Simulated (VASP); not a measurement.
## Energy of C along an even scaling of the cell

System: C (Pm-3m, 3 atoms in the cell).
Method: Kohn-Sham DFT of a periodic cell, PBE, VASP PAW PBE potentials, recommended, no spin polarisation (VASP 6.6.1).

The 7 runs differ only in the geometry, by an even scaling of the cell at fixed fractional positions. The structure was built on a prototype by a generator; it need not be a known phase.

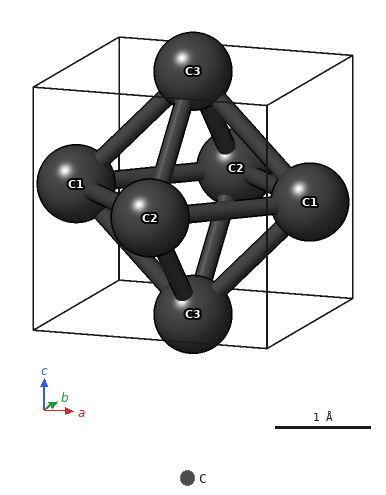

Figure 1. The structure of run 4 (ball-and-stick view of the cell of the calculation, seen slightly off an axis; atoms are numbered from 1 in the order of the input).

**INCAR of run 4**
```
PREC     = Accurate       # precision mode
ENCUT    = 520            # plane-wave cutoff, eV
EDIFF    = 1E-7           # SCF threshold, eV
ISMEAR   = -1             # smearing method
SIGMA    = 0.05           # smearing width, eV
LREAL    = F              # projectors in reciprocal space
LASPH    = T              # aspherical terms in the spheres
NELM     = 100            # most SCF steps
ALGO     = Normal         # electronic algorithm
ISIF     = 2              # what is computed and relaxed
LWAVE    = F              # write WAVECAR
LCHARG   = T              # write CHGCAR
GGA      = PE             # functional
LELF     = T              # ELF
LVHAR    = T            
NBANDS   = 13             # bands
```

**KPOINTS of run 4**
```
regular mesh
0
Gamma
  10 10 10
```

**POSCAR of run 4**
```
C
1.0
    2.6197200000      0.0000000000      0.0000000000
    0.0000000000      2.6197200000      0.0000000000
    0.0000000000      0.0000000000      2.6197200000
C
3
Direct
    0.0000000000      0.5000000000      0.5000000000
    0.5000000000      0.0000000000      0.5000000000
    0.5000000000      0.5000000000      0.0000000000
```

Command:
```bash
cat potpaw_PBE.64/C/POTCAR > POTCAR
mpirun -np 1 vasp_std > vasp.out
```

Lattice vectors (Å) and fractional positions of run 4:
```
   2.619720    0.000000    0.000000
   0.000000    2.619720    0.000000
   0.000000    0.000000    2.619720
C   0.000000  0.500000  0.500000
C   0.500000  0.000000  0.500000
C   0.500000  0.500000  0.000000
```

Run 6 has the same physical settings and fractional positions; its lattice vectors (Å) are:
```
   2.654194    0.000000    0.000000
   0.000000    2.654194    0.000000
   0.000000    0.000000    2.654194
```

**Results, with one run withheld**

```csv
run,volume per atom (Å³),"free energy per atom, from the lowest run given (meV)",pressure (GPa)
1,5.633,17.55,12.82
2,5.753,9.80,8.12
3,5.873,4.49,5.82
4,5.993,0.98,3.01
5,6.113,0.00,−0.69
6,6.233,?,?
7,6.353,5.47,−6.89
```

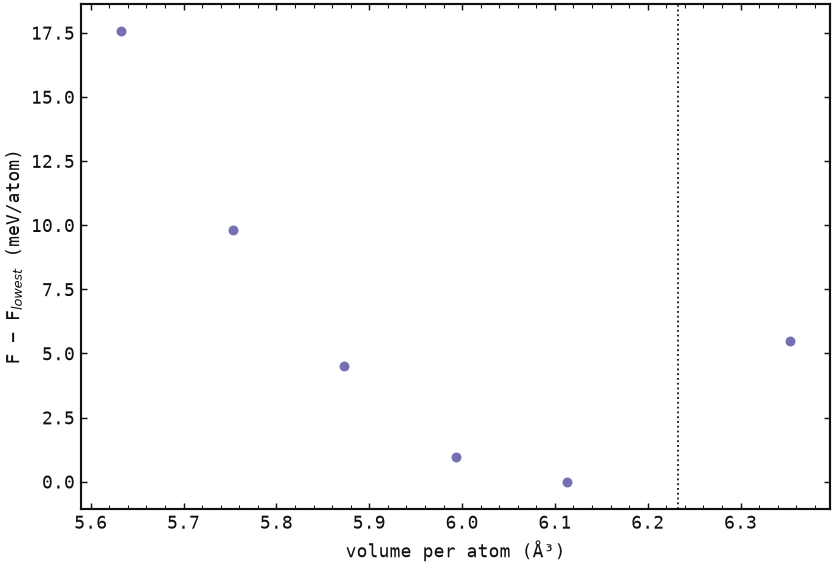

Figure 2. Free energy per atom of the runs given; the dotted line marks run 6.

Estimate the energy of run 6 from the others.

A cubic polynomial in V^(−2/3) (the Birch–Murnaghan form), fitted to the 6 runs given, misses them by at most 0.14 meV per atom. With x = V^(−2/3) − 0.30471 Å⁻², it reads F = 2.0654 + 759.49 x + 65715 x² − 8.6893e+05 x³ (meV per atom). At run 6 it gives 1.49 meV per atom, and the run itself gives 1.59. The slope of the fit gives a pressure −dF/dV of −3.62 GPa there, and the run prints −3.78 GPa. The two needn't agree exactly: the fit is approximate, and the printed stress carries an error of its own. The fit has its minimum at 6.102 Å³ per atom, where V d²F/dV² gives 166 GPa: the bulk modulus at this level, since symmetry fixes the shape and the positions.

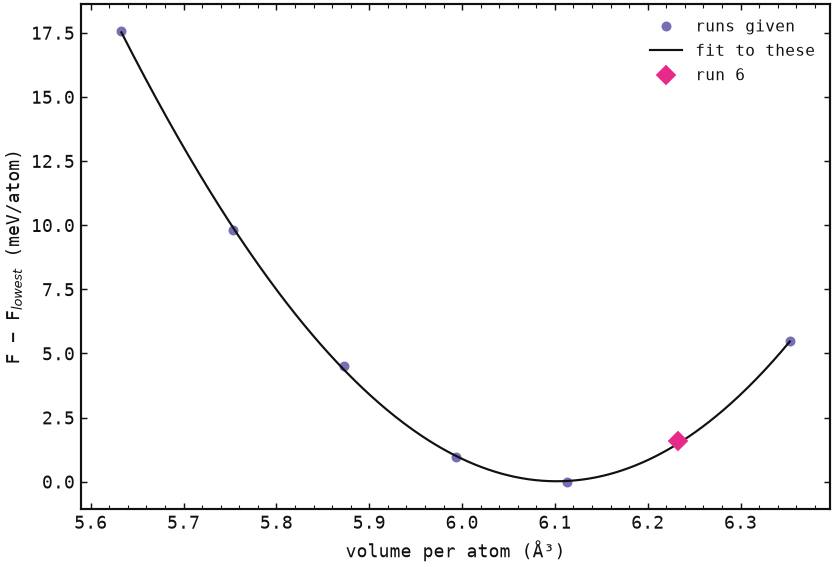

Figure 3. The fit and the withheld run.

**OSZICAR and lines of OUTCAR (run 6)**
```
N       E                     dE             d eps       ncg     rms          rms(c)
DAV:   1     0.170964760989E+02    0.17096E+02   -0.64397E+03  1469   0.884E+02
DAV:   2    -0.156017743644E+02   -0.32698E+02   -0.30007E+02  1970   0.153E+02
DAV:   3    -0.167332086823E+02   -0.11314E+01   -0.11206E+01  1501   0.238E+01
DAV:   4    -0.167370120700E+02   -0.38034E-02   -0.38025E-02  1576   0.164E+00
DAV:   5    -0.167370217724E+02   -0.97023E-05   -0.97030E-05  1466   0.767E-02    0.285E+00
DAV:   6    -0.167270063471E+02    0.10015E-01   -0.13811E-02  1476   0.800E-01    0.175E+00
DAV:   7    -0.167329594887E+02   -0.59531E-02   -0.24755E-02  1501   0.113E+00    0.138E-01
DAV:   8    -0.167333680629E+02   -0.40857E-03   -0.92222E-04  1481   0.228E-01    0.518E-02
DAV:   9    -0.167333949171E+02   -0.26854E-04   -0.49389E-05  1561   0.563E-02    0.121E-02
DAV:  10    -0.167334006827E+02   -0.57657E-05   -0.73882E-06  1461   0.203E-02    0.239E-03
DAV:  11    -0.167334009664E+02   -0.28369E-06   -0.83836E-07  1536   0.722E-03    0.843E-04
DAV:  12    -0.167334009761E+02   -0.96516E-08   -0.25341E-08  1076   0.140E-03
   1 F= -.16733401E+02 E0= -.16729646E+02  d E =-.750942E-02
[... from OUTCAR:]
  free energy    TOTEN  =       -16.73340098 eV
  energy without entropy =      -16.72589156  energy(sigma->0) =      -16.72964627
 E-fermi :  10.1741     XC(G=0): -13.1655     alpha+bet :-16.0802
  free  energy   TOTEN  =       -16.7334009761 eV
  energy  without entropy=      -16.7258915554  energy(sigma->0) =      -16.72964627
```

Wall time of the runs with 3 atoms in the input: PBE equation of state (6 runs), 7.6 to 9.2 s each; PBE single point, 10 s. They ran on one MPI rank of Intel Xeon Platinum 8259CL (Skylake/Cascade Lake). This isn't a like-for-like benchmark. The hosts were shared with other jobs.
